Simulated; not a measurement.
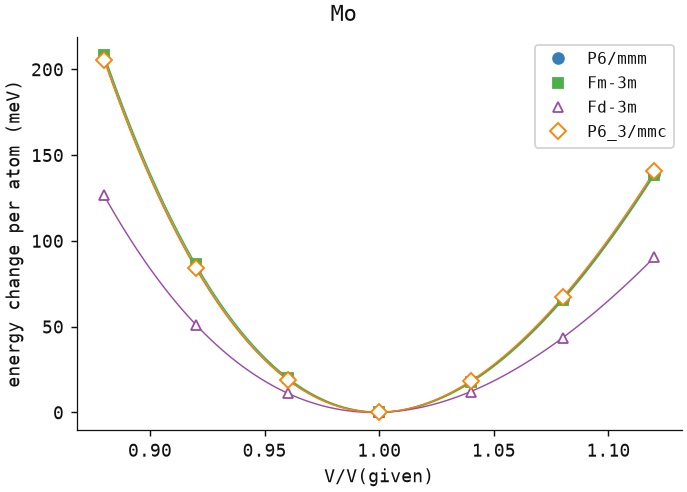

The plot gives the computed energy change per atom against V/V(given), with one curve for each structure, for Mo. Each energy curve has its own zero, so the curves don't rank the structures.

Method: plane-wave DFT, scalar-relativistic PAW made under PBE with cores redone for the functional, no dispersion; the given relaxed cell is scaled uniformly, energy at zero smearing counts from the unscaled cell, pressure at the given Fermi-Dirac smearing is positive in compression. Level: RPBE, no spin polarisation.

- wave cutoff: 420 eV
- smearing width: 0.1 eV

Settings that differ: P6/mmm: k mesh 9×9×14; Fm-3m: k mesh 15×15×15; Fd-3m: k mesh 11×11×11; P6_3/mmc: k mesh 15×15×7; V(given) differs: P6/mmm 16.36 Å³/atom, Fm-3m 16.27 Å³/atom, Fd-3m 23.50 Å³/atom, P6_3/mmc 16.35 Å³/atom.

Time and hardware: 28 timed runs behind this (RPBE equation of state) took 0.58 to 3.5 s of wall time each (median 1.4 s), on 2 threads of Arm Neoverse V1 or Arm Neoverse V2 (where recorded). Some hosts were shared, so the times are rough. The program was a development build.
